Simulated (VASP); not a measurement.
Consider CuO.

```cif
data_structure
_symmetry_space_group_name_H-M 'P 1'
_symmetry_Int_Tables_number 1
_cell_length_a 2.8363
_cell_length_b 2.8363
_cell_length_c 2.7681
_cell_angle_alpha 90.000
_cell_angle_beta 90.000
_cell_angle_gamma 120.000
_cell_volume 19.29
loop_
_atom_site_label
_atom_site_type_symbol
_atom_site_fract_x
_atom_site_fract_y
_atom_site_fract_z
_atom_site_occupancy
Cu1 Cu 0.00000 0.00000 0.00000 1
O1 O 0.66667 0.33333 0.50000 1
```

Space group P-6m2; a generated structure, not necessarily the stable one; built by placing these elements on a known structure type.

Computed with Kohn-Sham DFT of a periodic cell, PBE, VASP PAW PBE potentials, recommended (VASP).

### What will maps of the valence pseudo-density and electron localisation function show?

Cu–O (2.14 Å): ρ at the midpoint is about 0.4 e/Å³; the ELF peaks at about 0.85 in the valence shell of O, 0.6 Å from its nucleus, and is about 0.15 at the midpoint: no localised pair shows between them.

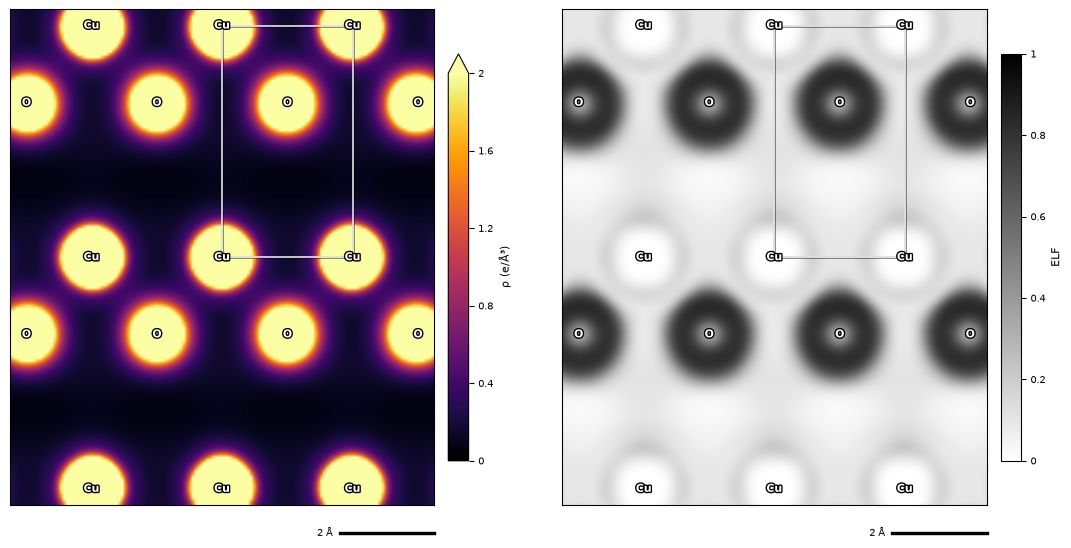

Computed valence pseudo-density and electron localisation function on the (110) plane of the conventional cell, in this order. 

In a PAW calculation such maps are meaningful between the atoms, not at the nuclei.

The VASP run behind this (2 atoms in its input) took 8.8 s (wall time) on one MPI rank of Intel Xeon 6975P-C (Granite Rapids). The command was `mpirun -np 1 vasp_std > vasp.out`. The host was shared with other jobs, which can slow a run.
